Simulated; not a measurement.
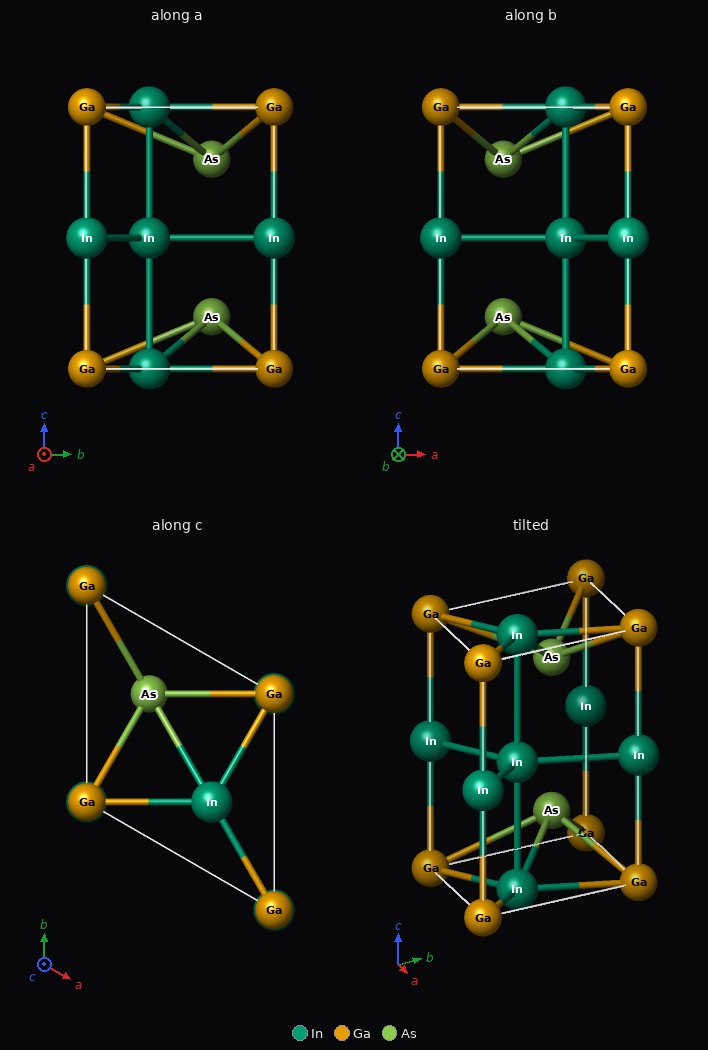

An orthographic ball-and-stick view of the structure, along the a axis, along the b axis, along the c axis and slightly off an axis. Thin lines show the conventional unit cell, with boundary atoms drawn in all their periodic places.

Lattice parameters: a = 5.2164 Å, b = 5.2164 Å, c = 6.3128 Å, α = 90.000°, β = 90.000°, γ = 120.000°.

> Give the atomic positions as a CIF with its space group and independent sites, with free fractional coordinates to two decimals.

```cif
data_structure
_symmetry_space_group_name_H-M 'P -6 m 2'
_symmetry_Int_Tables_number 187
_cell_length_a 5.2164
_cell_length_b 5.2164
_cell_length_c 6.3128
_cell_angle_alpha 90.000
_cell_angle_beta 90.000
_cell_angle_gamma 120.000
_cell_volume 148.76
loop_
_atom_site_label
_atom_site_type_symbol
_atom_site_symmetry_multiplicity
_atom_site_Wyckoff_symbol
_atom_site_fract_x
_atom_site_fract_y
_atom_site_fract_z
_atom_site_occupancy
In1 In 1 b 0.00 0.00 0.50 1
In2 In 1 e 0.6667 0.3333 0.00 1
In3 In 1 f 0.6667 0.3333 0.50 1
Ga1 Ga 1 a 0.00 0.00 0.00 1
As1 As 2 h 0.3333 0.6667 0.20 1
```

It goes back to a structure type filled with these elements by a generator (whether the compound takes this form wasn't checked). It is drawn as it came out of a relaxation with the program, DFT PBE, scalar-relativistic, plane waves, PAW.

Timing: the PBE cell relaxation behind this (6 atoms in its input) took 6.9 min of wall time on one thread of AMD EPYC (Zen 3), with a peak memory of 0.71 GiB. Launch command: `dft run input.yaml --threads 1 --pin off --max-ram 2560MiB --backend cpu --events-out ev --progress --plain --runs-dir out`. The host was shared, and the program was a development build.
